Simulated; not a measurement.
```
CELL_PARAMETERS angstrom
4.28203 0.00000 0.00000
0.00000 4.28203 0.00000
0.00000 0.00000 4.28203
ATOMIC_POSITIONS crystal
Rb 0.00000 0.00000 0.00000
Cu 0.50000 0.50000 0.50000
F 0.00000 0.50000 0.50000
F 0.50000 0.00000 0.50000
F 0.50000 0.50000 0.00000
```

Space group Pm-3m; built by placing these elements on a known structure type; computed pressure about −9 GPa in this cell; computed without spin polarisation.

Theory: DFT, PAW plane waves, r2SCAN.

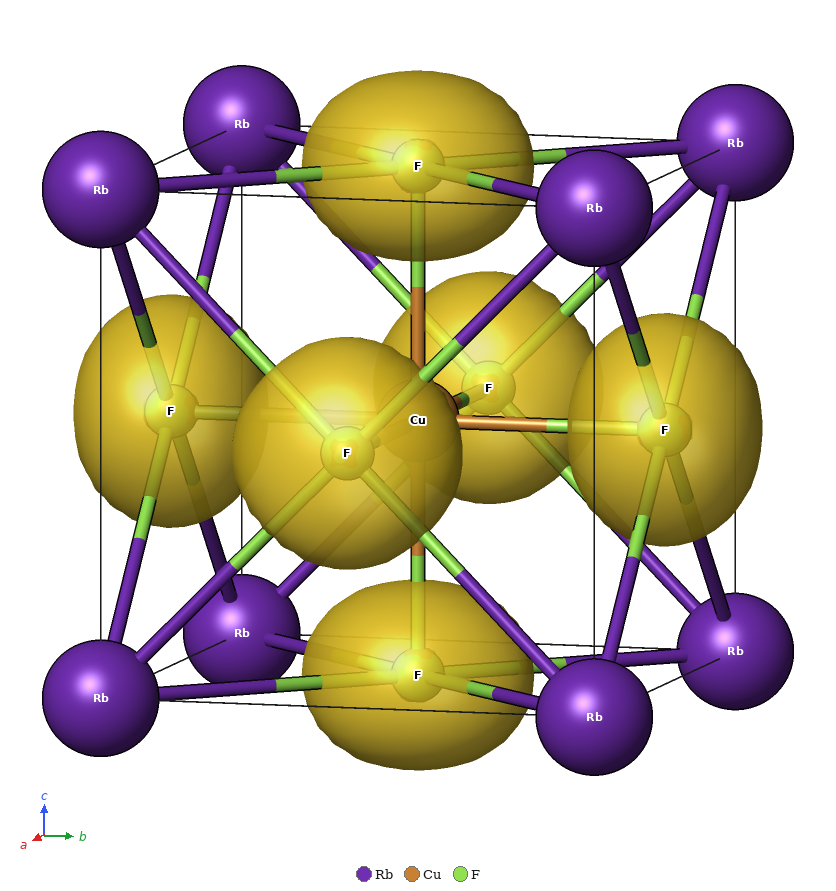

RbCuF3. Isosurface of the ELF at 0.6 (yellow), seen slightly off an axis. Core shells are left out. Sticks mark near contacts.

Core electrons are frozen (PAW), and the valence fields are smoothed inside the atomic spheres.

> What do the ELF domains correspond to?

At this value the surface marks out three regions wrapped around F (the valence shell of each), counted in one cell of 5 atoms. Any copies at cell faces, edges or corners count once. Along the contacts the grid gives the following. Cu–F (2.14 Å): the ELF peaks at about 0.80 in the valence shell of F, 0.6 Å from its nucleus, and is about 0.10 at the midpoint; no shared electron pair shows on this line. Rb–F (3.03 Å): the ELF is about 0 at the midpoint; no localised pair shows between them.

Cost: the run behind this (5 atoms in its input) took 32 s on one thread (processor not recorded). The program was a development build.
